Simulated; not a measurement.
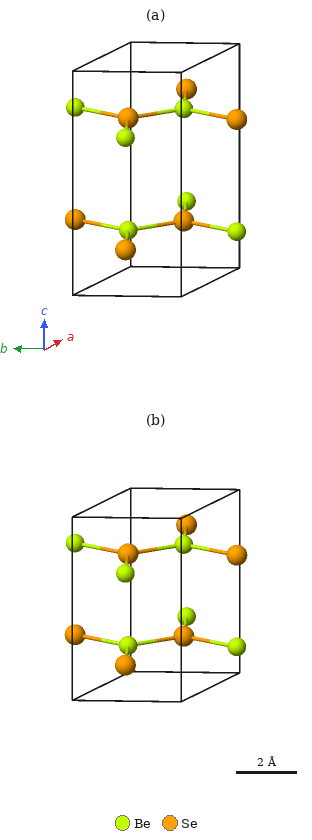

The structure of crystalline BeSe (built on the h-MgO (five-fold) type) before (top) and after (bottom) a relaxation, at one scale.

A ball-and-stick model of the cell of the calculation, seen from a free direction.

Method: DFT, PBEsol, plane waves, PAW.

Input
```yaml
crystal:
  lattice:
    - [3.6740313866, 0.0, 0.0]
    - [-1.8370156933, 3.1818045151, 0.0]
    - [0.0, 0.0, 7.9891357271]
  atoms:
    - { symbol: Be, position: [0.3333333333, 0.6666666667, 0.25] }
    - { symbol: Be, position: [0.6666666667, 0.3333333333, 0.75] }
    - { symbol: Se, position: [0.6666666667, 0.3333333333, 0.25] }
    - { symbol: Se, position: [0.3333333333, 0.6666666667, 0.75] }
kpoints:
  mp_grid: { grid: [12, 12, 4] }
hamiltonian:
  xc: pbesol
scf:
  occupations: { method: fermi_dirac, width: 0.02 }
relax:
  f_tol: 0.005
  cell: {}
```

Summarise the run.

Answer. Over 6 accepted moves (7 points after the start) the energy falls by 78.1 meV per cell of the calculation. All forces vanish by symmetry, so only the cell relaxes. Pressure: −1.28 GPa at the start and 0.01 GPa at the end. The SCF was repeated once at an unchanged geometry on a basis and grid sized afresh for the cell, which shifted the energy by 0.6 meV per cell of the calculation at most. No atom moves by more than 0.005 Å relative to the cell. Cell: a = b 3.674 → 3.679 Å (+0.1 %), c 7.989 → 6.531 Å (−18.3 %). Volume −18.0 %. The space group stays P6_3/mmc (No. 194).

Cost: the PBEsol relaxation behind this (4 atoms in its input) took 53 s of wall time on 2 threads (processor not recorded). The program was a development build.
